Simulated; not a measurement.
# Run report: GaN, single-point calculation

The run: single-point calculation of GaN (Pm-3m, 2 atoms in the cell). Method and program: DFT LDA, scalar-relativistic, plane waves, PAW, no spin polarisation.

Figures and captions count atoms from 1; the log counts them from 0 in places.

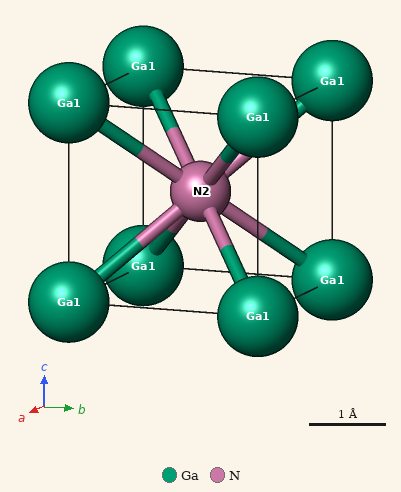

*The input geometry (ball-and-stick view of the cell of the calculation, seen slightly off an axis; atoms are numbered from 1 in the order of the input). An atom can appear more than once, as a periodic image.*

**Results in brief**

| quantity | value |
| --- | --- |
| outcome | converged |
| space group (tolerance 0.01 Å) | Pm-3m (221) |
| electrons treated | 18 |
| free energy | −4078.7490 eV |
| Fermi energy | 13.475 eV |
| gap on the k-point mesh | none (metallic) |
| pressure | −0.19 GPa |
| largest force (length of the vector) | under 0.001 eV/Å |
| hardware | 1 thread of Arm Neoverse V2, 128 GiB of memory available, shared host |
| wall time | 0.69 s |
| peak memory | 0.25 GiB |

**Input**
```yaml
crystal:
  lattice:
    - [2.6781621969, 0.0, 0.0]
    - [0.0, 2.6781621969, 0.0]
    - [0.0, 0.0, 2.6781621969]
  atoms:
    - { symbol: Ga, position: [0.0, 0.0, 0.0] }
    - { symbol: "N", position: [0.5, 0.5, 0.5] }
basis:
  ecutwfc: 420
kpoints:
  mp_grid: { grid: [6, 6, 6] }
hamiltonian:
  xc: lda
scf:
  occupations: { method: gaussian, width: 0.05 }
output:
  forces: true
  stress: true
  eigenvalues: true
```

Run as:
```bash
dft run input.yaml --threads 1 --pin off --max-ram 1228MiB --backend cpu --events-out ev --progress --plain --runs-dir out
```

**The program's output**
```
Engine: dft, aarch64-unknown-linux-gnu
Pseudopotentials: kind: paw
Pseudopotential: Ga, paw, valence charge 13, recommended cutoff 420 eV (normal), Ga.paw
Pseudopotential: N, paw, valence charge 5, recommended cutoff 420 eV (normal), N.paw
Functional definition: SPW92
  exchange = slater_x
  correlation = pw_c
Crystal: 2 atoms, lattice volume = 19.209 Å³
Basis set: ecut = 420 eV, 389 PW (Γ)
Bands: 13, of which v1, the nominal top of the filled ones, is band 9 counted from 1 (8 counted from 0)
Symmetry: 48 space group operations
Space group: Pm-3m (ITA 221), of the structure as read, at distance tolerance 2.7e-5 Å
k-points: 20 of 216
Non-local potential: Ga, projectors of the file, l = 0: 2, l = 1: 2, l = 2: 3, l = 3: 1
Non-local potential: N, projectors of the file, l = 0: 2, l = 1: 2, l = 2: 1
PAW form: soft (Blöchl's): semilocal exchange-correlation on the pseudo side does not see the compensation charge
PAW frozen core: Ga, regenerated for the run's functional, and the local potential with it (the file was generated under x = pbe(κ = 0.804, μ = 0.2195149727645171), c = pbe(β = 0.06672455060314922))
PAW frozen core: N, regenerated for the run's functional, and the local potential with it (the file was generated under x = pbe(κ = 0.804, μ = 0.2195149727645171), c = pbe(β = 0.06672455060314922))
PAW one-centre angular grid: Ga, 590 points (default); XC on 64 Gauss nodes
PAW one-centre angular grid: N, 110 points (default); XC on 64 Gauss nodes
Initial density: superposition of atomic densities (neutral atoms: chi_scale 0, normalization atom), corrected by the library's trained network
Initial wavefunctions: pseudopotential atomic-orbital guess
Functional: x = slater, c = lda
SCF iter   1: F=—  HF=-4078.798454 eV  |F-HF|=—  |Δ(HF+E_count)|=         —  Δρ=3.24e-2  dr2=2.14e-1  ethr=1.77e-3  ⟨swp⟩=4.5  Hψ=1350  notcnv=0
preconditioner: auto → none  [insulator: Δε(μ)=0.241 eV  Ē_g=18.410 eV  σ=0.050 eV  W_gap=0.75  n_scr=6 (ndim 8)  ℏωp=35.9 eV  f_vac=0.000  D(μ)=2.58/eV (n_scr^D=32)  ε∞_Penn≈4.8]
SCF iter   2: F=—  HF=-4078.765265 eV  |F-HF|=—  |Δ(HF+E_count)|=   3.32e-2  Δρ=2.05e-2  dr2=8.98e-2  ethr=1.19e-3  ⟨swp⟩=1.1  Hψ=423  notcnv=0
SCF iter   3: F=—  HF=-4078.760182 eV  |F-HF|=—  |Δ(HF+E_count)|=   5.08e-3  Δρ=1.57e-2  dr2=6.06e-2  ethr=4.99e-4  ⟨swp⟩=2.2  Hψ=382  notcnv=0
SCF iter   4: F=—  HF=-4078.752018 eV  |F-HF|=—  |Δ(HF+E_count)|=   8.16e-3  Δρ=1.03e-2  dr2=2.48e-2  ethr=3.36e-4  ⟨swp⟩=1.6  Hψ=335  notcnv=0
SCF iter   5: F=—  HF=-4078.749286 eV  |F-HF|=—  |Δ(HF+E_count)|=   2.73e-3  Δρ=3.65e-3  dr2=2.76e-3  ethr=1.38e-4  ⟨swp⟩=1.9  Hψ=321  notcnv=0  defer=2
SCF iter   6: F=—  HF=-4078.749000 eV  |F-HF|=—  |Δ(HF+E_count)|=   2.86e-4  Δρ=1.40e-3  dr2=4.17e-4  ethr=1.53e-5  ⟨swp⟩=1.0  Hψ=266  notcnv=0  defer=2
SCF iter   7: F=—  HF=-4078.748951 eV  |F-HF|=—  |Δ(HF+E_count)|=   4.93e-5  Δρ=7.38e-5  dr2=1.37e-6  ethr=2.31e-6  ⟨swp⟩=1.0  Hψ=258  notcnv=0  defer=2
SCF iter   8: F=—  HF=-4078.748953 eV  |F-HF|=—  |Δ(HF+E_count)|=   2.16e-6  Δρ=5.64e-5  dr2=7.27e-7  ethr=7.59e-9  ⟨swp⟩=1.6  Hψ=335  notcnv=0  defer=2
SCF iter   9: F=-4078.748953 eV  HF=-4078.748953 eV  |F-HF|=3.27e-8  |Δ(HF+E_count)|=   8.13e-8  Δρ=1.25e-5  dr2=3.60e-8  ethr=5.56e-10  ⟨swp⟩=3.1  Hψ=884  notcnv=0
SCF 1 converged in 9 iterations: F = -4078.748953 eV  dr2 = 3.60e-8
  greatest PAW one-centre occupation: 0.996 electrons in one spin orbital (limit 2), on the Ga atom at site 0 (counted from 0), in its partial waves of l = 2
```

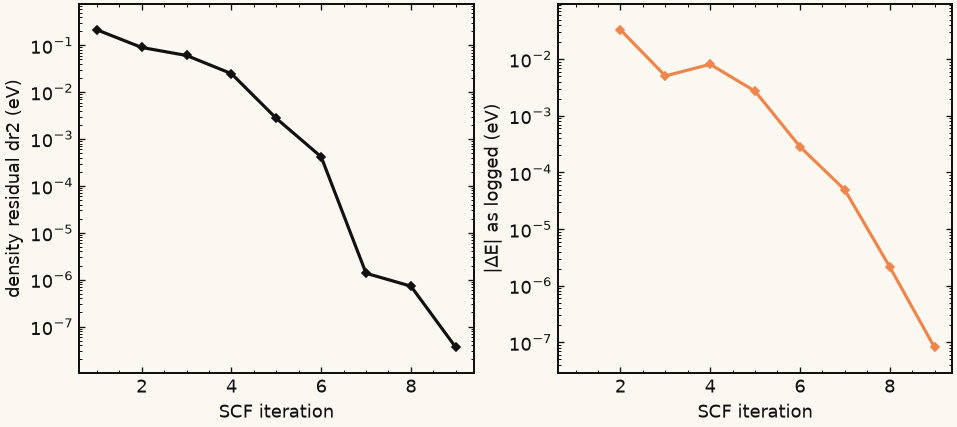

*Convergence of the self-consistent field: density residual dr2 and size of the energy change against the SCF iteration.*

The residual falls at every step.

```
SCF converged after 9 iterations
Free energy (F): -4078.748953 eV
Harris-Foulkes:  -4078.748953 eV  (|F-HF|=3.27e-8)
Internal energy: -4078.744092 eV  (E = F + TS)
E sigma→0 (E₀):  -4078.746522 eV
Entropy (-TS):   -0.004861 eV (-2.430 meV/atom)
Fermi energy:    13.474527 eV
--- Per-component energies (eV) ---
  E_band       = 36.952121
  E_kinetic    = 244.597957
  E_local      = -1651.313343  (includes V_loc(G=0)·N_el)
  E_nonlocal   = 478.246582
  E_hartree    = 769.905916
  E_xc         = -127.673014
  E_vxc        = -133.943651  (∫ρ·V_xc dr)
  E_paw        = -2034.291501  (= ΣΔE_a)
  E_vpaw       = -440.448232  (= ΣTr[D̂ρ^β])
  E_aug_tail   = 0.000054  (compensation charges beyond the density's cutoff)
  E_ewald      = -1760.025267
  E_core_change = 1.808524  (= ΣΔE_core)
  E_smearing   = -0.004861  (= −TS)
  E_closure    = -0.000000  (closes the sum)
  Σ components = -4078.748953   (vs F -4078.748953, Δ=0.00e0)
--- Forces (eV/Å), atoms counted from 1 ---
  atom   1  Ga     0.00000000     0.00000000    -0.00000000
  atom   2  N      0.00000000     0.00000000     0.00000000
  max |Σ_I F_I| component: 5.52e-30 eV/Å
--- Stress (GPa, compression-positive) ---
       -0.187931       0.000000      -0.000000
        0.000000      -0.187931       0.000000
        0.000000       0.000000      -0.187931
  P = ⅓ Tr σ = -0.1879 GPa (-1.879 kbar)
--- Band table (eV; the first three rows and the last of 20) ---
  k-point 0: bands = ["-4.2575", "-2.1415", "-2.1415", "-1.5427", "-1.5427", "-1.5427", "11.9128", "11.9128", "11.9128", "12.1000", "23.3850", "23.3850", "27.5832"]
  k-point 1: bands = ["-3.8019", "-2.1277", "-2.0499", "-1.5973", "-1.5973", "-1.5383", "8.7111", "12.2451", "12.2451", "14.2182", "22.7519", "23.8696", "26.8652"]
  k-point 2: bands = ["-2.6050", "-2.1000", "-1.8492", "-1.7040", "-1.7040", "-1.5294", "5.3214", "12.9926", "12.9926", "15.8669", "20.5566", "25.2534", "25.2534"]
  k-point 19: bands = ["-2.0922", "-2.0922", "-2.0922", "-1.3805", "-1.3805", "1.8263", "10.1546", "10.1546", "10.1546", "14.6907", "14.6907", "14.6907", "16.7378"]
```

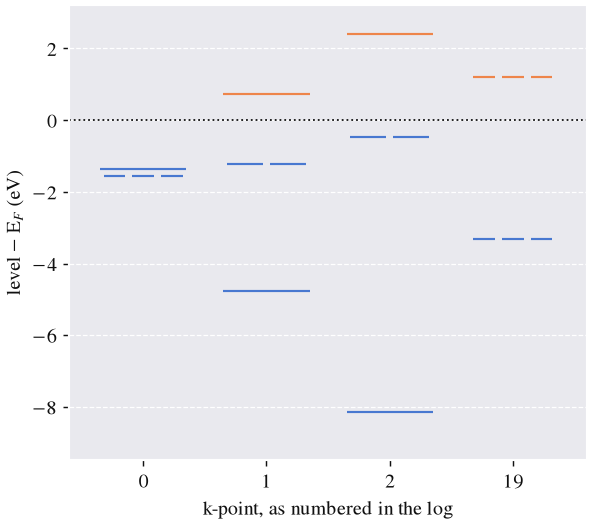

*Kohn–Sham levels near the Fermi level (dotted) at the few k-points that the log prints; levels within 0.02 eV of each other stand side by side.*

The system is metallic on the full mesh.
